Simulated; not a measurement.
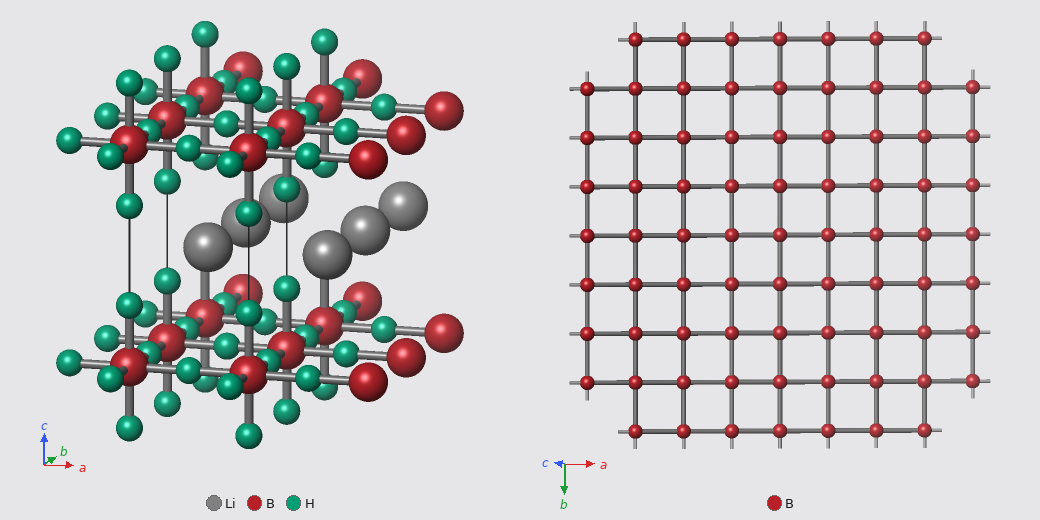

Left: the structure. Right: its underlying net. Nodes are coloured by element. One layer is drawn. Short stubs are edges that leave the cut-out.

LiBH4 (space group P4/mmm, No. 123): the end point of a relaxation with DFT PBE, scalar-relativistic, plane waves, PAW; the starting structure was generated, so it need not be a known form of this composition.

Bonds are taken as B–H below 1.6 Å. Atoms with one bond or none are removed and atoms with two bonds are replaced by edges, until no such atom is left.

The result is a uninodal 4-connected, two-periodic (layers) net: B is a 4-connected node. H(2f) becomes part of the edges. Li and H(2g) drop out. It is the sql net, known from the square lattice. The layers lie parallel to (001).

```csv
node,links,point symbol,coordination sequence
B,4,4⁴·6²,4 8 12 16 20 24
```

The PBE cell relaxation behind this (6 atoms in its input) took 18 s of wall time on one thread of Intel Xeon Platinum 8488C (Sapphire Rapids), with a peak memory of 0.44 GiB. The host was shared, so the time is rough. The program was a development build.
